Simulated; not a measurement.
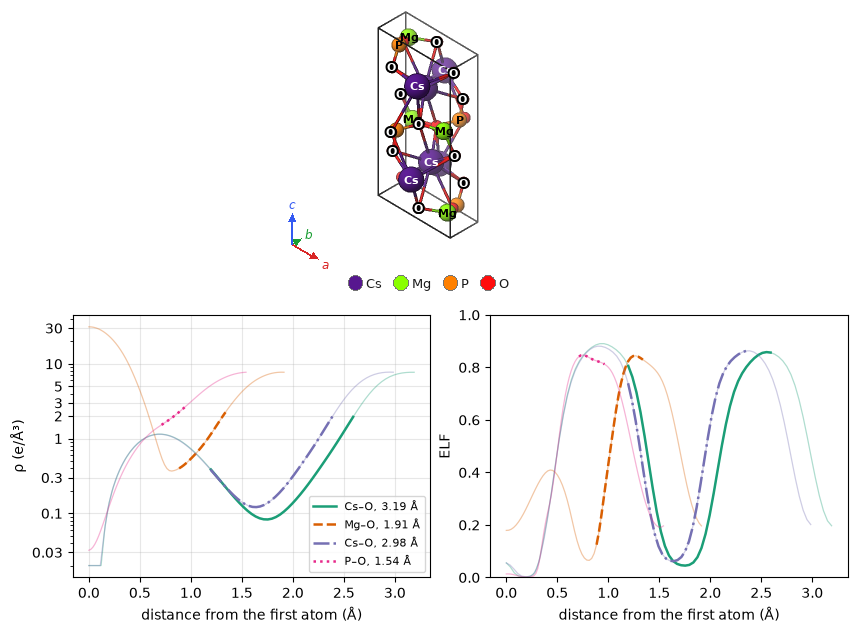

Figure. CsMgPO$_{4}$. Valence electron density and electron localisation function along straight lines between neighbouring atoms. Thin, pale parts lie inside the atomic spheres. The structure is drawn too.

Space group P2₁/c; computed pressure about 2 GPa in this cell.

Method: DFT, PBE, plane-wave PAW, default files, with spin-orbit coupling.

The density is the valence pseudo-density of a PAW calculation; it isn't the true density close to the nuclei.

```
Cs Mg P O
1.0
     5.50344    0.00000    0.00000
     0.00000    8.95501    0.00000
    -5.38875    0.00000    9.58130
Cs Mg P O
4 4 4 16
Cartesian
  -1.2711 8.9271 7.5714
  -1.3086 4.4496 6.8005
  1.3858 0.0279 2.0099
  1.4233 4.5054 2.7808
  -1.3798 7.3268 4.0224
  4.1889 2.8493 0.7682
  1.4945 1.6282 5.5589
  -4.0742 6.1057 8.8131
  4.0803 6.3011 0.8144
  -1.2712 1.8236 3.9762
  -3.9656 2.6539 8.7669
  1.3859 7.1314 5.6051
  -2.3676 6.8235 9.3832
  -0.2121 2.3460 4.9888
  2.4823 2.1315 0.1981
  0.3268 6.6090 4.5925
  3.6880 6.7866 2.2295
  -0.8789 2.3090 2.5612
  -3.5733 2.1685 7.3518
  0.9936 6.6460 7.0201
  -0.0313 6.8693 0.4176
  2.8404 2.3918 4.3730
  0.1460 2.0857 9.1637
  -2.7257 6.5632 5.2083
  4.1252 4.7613 0.7946
  -1.3161 0.2838 3.9961
  -4.0105 4.1937 8.7867
  1.4308 8.6712 5.5852
```

Question: What can be read from the curves?

Answer: Cs–O (3.19 Å): ρ is about 0.1 e/Å³ halfway, with its minimum of 0.08 e/Å³ about 1.8 Å from Cs; the ELF is about 0.10 at the midpoint: an ionic contact with no shared pair.
Mg–O (1.91 Å): ρ at the midpoint is about 0.47 e/Å³; the ELF peaks at about 0.85 in the valence shell of O, 0.6 Å from its nucleus, and is about 0.30 at the midpoint (a closed-shell, largely ionic contact).
Cs–O (2.98 Å): ρ at the midpoint is about 0.14 e/Å³, with its minimum of 0.12 e/Å³ about 1.6 Å from Cs; the ELF is about 0.10 at the midpoint (an ionic contact with no shared pair).
P–O (1.54 Å): the density is about 1.7 e/Å³ at the midpoint; the ELF peaks at about 0.85 between the atoms.

The run behind this (28 atoms in its input) took 7.7 min of wall time on one thread of Intel Xeon 6975P-C (Granite Rapids). The command was `dft run input.yaml --threads 1 --pin off --max-ram 3072MiB --backend cpu --events-out ev --progress --plain --runs-dir out`. The host was shared with other jobs. The program was a development build.
